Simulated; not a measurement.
# V3Si: what the fields show

```
Si V
1.0
     4.60613    0.00000    0.00000
     0.00000    4.60613    0.00000
     0.00000    0.00000    4.60613
Si V
2 6
Direct
  0.00000 0.00000 0.00000
  0.50000 0.50000 0.50000
  0.25000 0.00000 0.50000
  0.75000 0.00000 0.50000
  0.50000 0.25000 0.00000
  0.50000 0.75000 0.00000
  0.00000 0.50000 0.25000
  0.00000 0.50000 0.75000
```

Space group Pm-3n; a generated structure, not necessarily the stable one; computed without spin polarisation.

All numbers below come from an electronic-structure code, DFT LDA, scalar-relativistic, plane waves, PAW.

In a PAW calculation such maps are meaningful between the atoms, not at the nuclei.

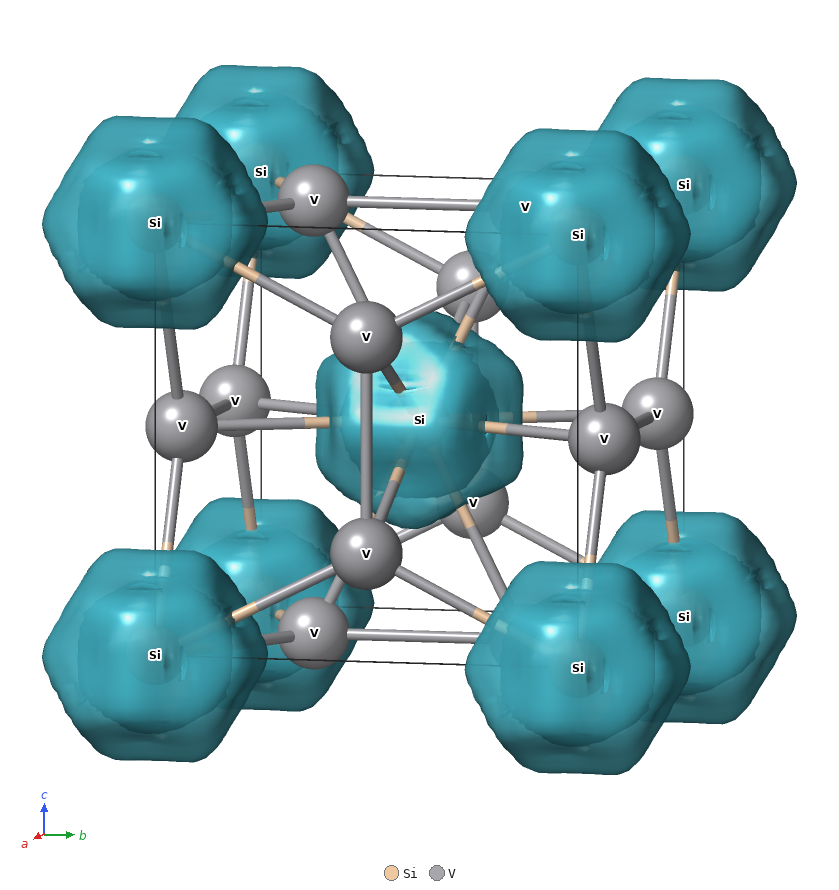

Figure 1. Isosurface of the ELF at 0.65 (cyan), seen slightly off an axis. Core shells and regions of very low density are left out. Sticks mark near contacts.

Identify the bonds, lone pairs and shells in this picture.

The ELF exceeds this value in two regions wrapped around Si (the valence shell of each), counted in one cell of 8 atoms. Any copies at cell faces, edges or corners count once. Along the contacts the grid gives the following. V–V (2.30 Å): the ELF is about 0.25 at the midpoint (no shared electron pair shows on this line). V–Si (2.57 Å): the ELF peaks at about 0.65 in the valence shell of Si, 0.9 Å from its nucleus, and is about 0.35 at the midpoint.

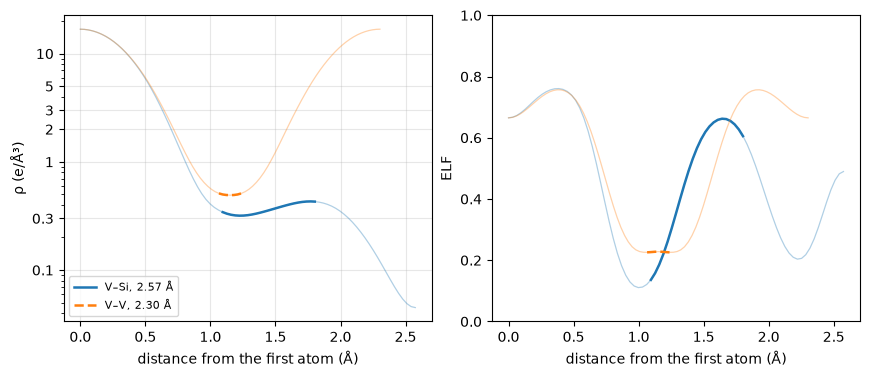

Figure 2. Valence charge density (pseudo) and electron localisation function along straight lines between neighbouring atoms. Thin, pale parts lie inside the atomic spheres.

Compare the contacts.

V–Si (2.57 Å): the density is about 0.32 e/Å³ at the midpoint; the ELF peaks at about 0.65 in the valence shell of Si, 0.9 Å from its nucleus, and is about 0.35 at the midpoint.
V–V (2.30 Å): ρ is about 0.49 e/Å³ halfway; the ELF is about 0.25 at the midpoint; no localised pair shows between them.

Does the calculation make it a metal, or give it a gap?

It has no gap at the Fermi level at this level of theory.

The LDA cell relaxation behind this (8 atoms in its input) took 19 s of wall time on 16 threads of Arm Neoverse V1, with a peak memory of 1.1 GiB. Command: `dft run input.yaml --threads 16 --pin off --max-ram 65536MiB --backend cpu --events-out ev --progress --plain --runs-dir out`. The host was shared with other jobs. The program was a development build.
